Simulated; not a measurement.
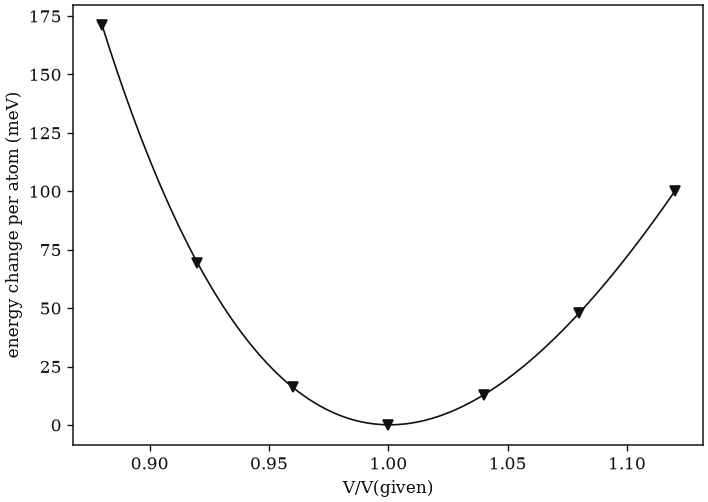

The plot gives the computed energy change per atom against V/V(given).

How it was computed, with an electronic-structure code: plane-wave DFT, scalar-relativistic PAW made under PBE with cores redone for the functional, no dispersion; the given relaxed cell is scaled uniformly, energy at zero smearing counts from the unscaled cell, pressure at the given Fermi-Dirac smearing is positive in compression. Level: PBEsol, spin-polarised.

For which of these solids was it computed?
A. Pd, P6/mmm (No. 191), 14.9 Å³/atom
B. Y, P6_3/mmc (No. 194), 31.3 Å³/atom
C. La, P6_3/mmc (No. 194), 34.1 Å³/atom

Answer. A, Pd: energy change per atom from 0 meV to 171 meV, V0 14.88 Å³/atom, B0 193 GPa. The others give: Y, energy change per atom from 0.00 meV to 70.76 meV, V0 31.34 Å³/atom, B0 42.5 GPa; La, energy change per atom from 0.00 meV to 43.12 meV, V0 33.87 Å³/atom, B0 26.7 GPa.

For Pd, limits of the calculation: search for a lower magnetic state is off.

Time and hardware: 21 timed runs behind this (PBEsol equation of state; inputs of 2 to 4 atoms) needed 5.2 to 17 s of wall time each (median 12 s), on 2 to 4 threads (processor not recorded). The program was a development build.
